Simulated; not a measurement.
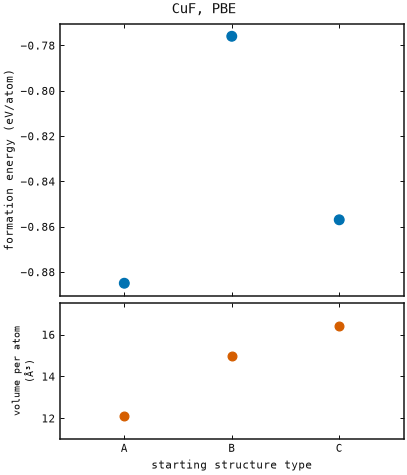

Plotted: formation energy of each starting structure type, with the volume per atom below, for CuF. The labels are replaced by letters. In alphabetical order the cases are: HCl type; hexagonal BN; wurtzite type.

Method: a formula put on the sites of a structure type, uncorrected energy per atom over the elements' standard states (H N O F Cl as gases), plane-wave PAW DFT, cell and atoms relaxed at 0 K and 0 GPa, spin start parallel or as listed, metals to 4 meV/atom. Level: PBE, no spin polarisation.

| setting | value |
| --- | --- |
| wave cutoff | 420 eV |

The names give the starting types; a cell can relax into another structure.

Q: Which letter stands for which starting structure type?

A: A: wurtzite type (−0.885 eV/atom); B: hexagonal BN (−0.776 eV/atom); C: HCl type (−0.857 eV/atom).

Caveats: a crossing between the sampled k points may be missed; no spin polarisation, a magnetic state may lie lower; weakly bound, no dispersion correction.

Run times: 3 timed runs behind this (PBE cell relaxation; inputs of 2 to 4 atoms) took 20 s to 1.8 min of wall time each, on one thread of Arm Neoverse V2. The hosts were shared, and the program was a development build.
